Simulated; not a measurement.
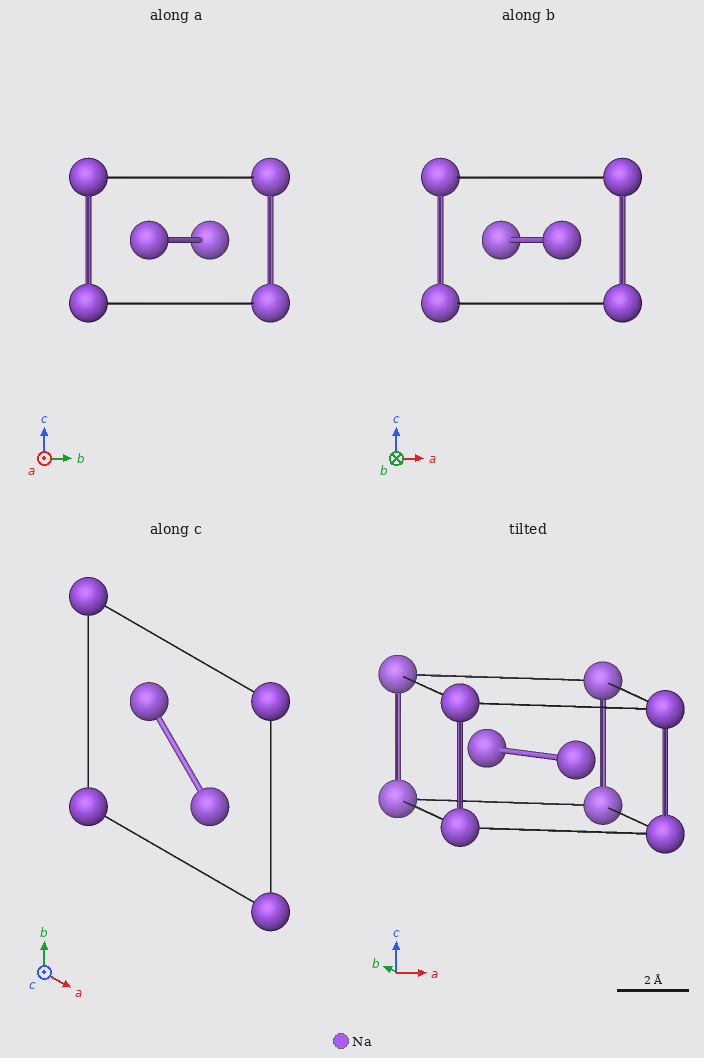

We look at a ball-and-stick model of the crystal along the a axis, along the b axis, along the c axis and slightly off an axis. The frame is the conventional unit cell; atoms at its boundary are shown with their periodic copies.

Lattice parameters: a = 6.0038 Å, b = 6.0038 Å, c = 3.5956 Å, α = 90.000°, β = 90.000°, γ = 120.000°.

**Put the structure into a CIF in P1 with every atom of the cell.**

```cif
data_structure
_symmetry_space_group_name_H-M 'P 1'
_symmetry_Int_Tables_number 1
_cell_length_a 6.0038
_cell_length_b 6.0038
_cell_length_c 3.5956
_cell_angle_alpha 90.000
_cell_angle_beta 90.000
_cell_angle_gamma 120.000
_cell_volume 112.24
loop_
_atom_site_label
_atom_site_type_symbol
_atom_site_fract_x
_atom_site_fract_y
_atom_site_fract_z
_atom_site_occupancy
Na1 Na 0.3333 0.6667 0.5000 1
Na2 Na 0.6667 0.3333 0.5000 1
Na3 Na 0.0000 0.0000 0.0000 1
```

Its origin is a random cell made by a generator, so it need not be a real form of the element. Earlier steps of the study, as a rule a relaxation of our own, may have changed the cell and positions, so they can lie some per cent off the listed ones. A calculation with the program used it as input.

Timing: the PBE phonon run behind this needed 13 min on one thread of Arm Neoverse N1, with a peak memory of 1.5 GiB. The command was `dft run input.yaml --threads 1 --pin off --max-ram 2560MiB --backend cpu --events-out ev --progress --plain --runs-dir out`. The host was shared, so the time is rough. The program was a development build.
